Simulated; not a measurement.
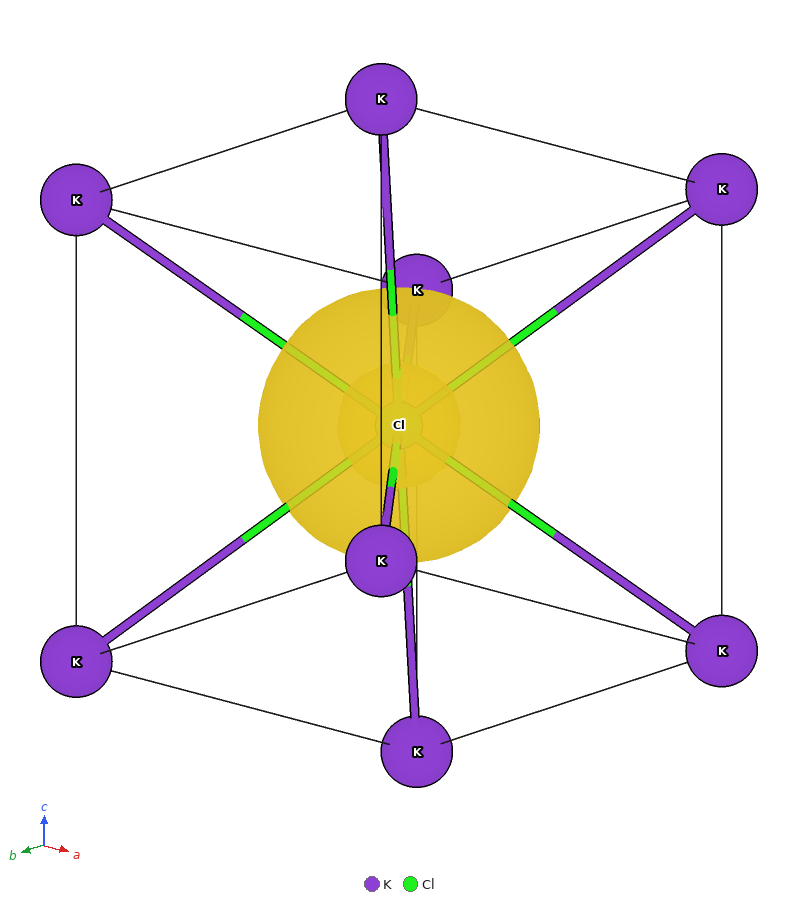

Figure. KCl. Isosurface of the electron localisation function at 0.8 (yellow), seen at an oblique angle. Only the valence region is drawn (cores and ρ < 0.01 e/Å³ removed). Sticks mark near contacts.

Space group P4/mmm; started from the CsCl prototype, which need not be the ambient phase; changed on purpose from its base cell (uniaxial z strain +5.7%).

All numbers below come from an electronic-structure code, DFT, r2SCAN, plane waves, PAW.

Core electrons are frozen (PAW), and the valence fields are smoothed inside the atomic spheres.

Input

```
crystal:
  lattice:
    - [3.7711682906, 0.0, 0.0]
    - [0.0, 3.7711682906, 0.0]
    - [0.0, 0.0, 3.9872562336]
  atoms:
    - { symbol: K, position: [0.0, 0.0, 0.0] }
    - { symbol: Cl, position: [0.5, 0.5, 0.5] }
kpoints:
  mp_grid: { grid: [8, 8, 8] }
  band_path:
    path: [[0.0, 0.0, 0.0], [0.0, 0.5, 0.0], [0.5, 0.5, 0.0], [0.5, 0.5, 0.5]]
    npoints: 1
hamiltonian:
  xc: r2scan
scf:
  occupations: { method: fixed }
  n_extra_bands: 4
output:
  forces: true
  stress: true
  eigenvalues: true
  write_density: true
  write_potential: true
  elf: true
  volumetric_format: npy
```

Run with:

```sh
dft run input.yaml --threads 4 --pin off --max-ram 3686MiB --backend cpu --events-out ev --progress --plain --runs-dir out
```

Below, planes, directions and counts refer to the conventional cell (a = 3.77 Å, b = 3.77 Å, c = 3.99 Å, α = 90.00°, β = 90.00°, γ = 90.00°).

Q: Describe the localisation domains.

A: The surface consists of one region wrapped around Cl (its valence shell), counted in one cell of 2 atoms. Regions shared between cells count once.

Values along some short contacts:
K–Cl (3.33 Å): the ELF is about 0.05 at the midpoint; a closed-shell, largely ionic contact.

The r2SCAN single point behind this (2 atoms in its input) took 5 s on 4 threads (processor not recorded). The program was a development build.
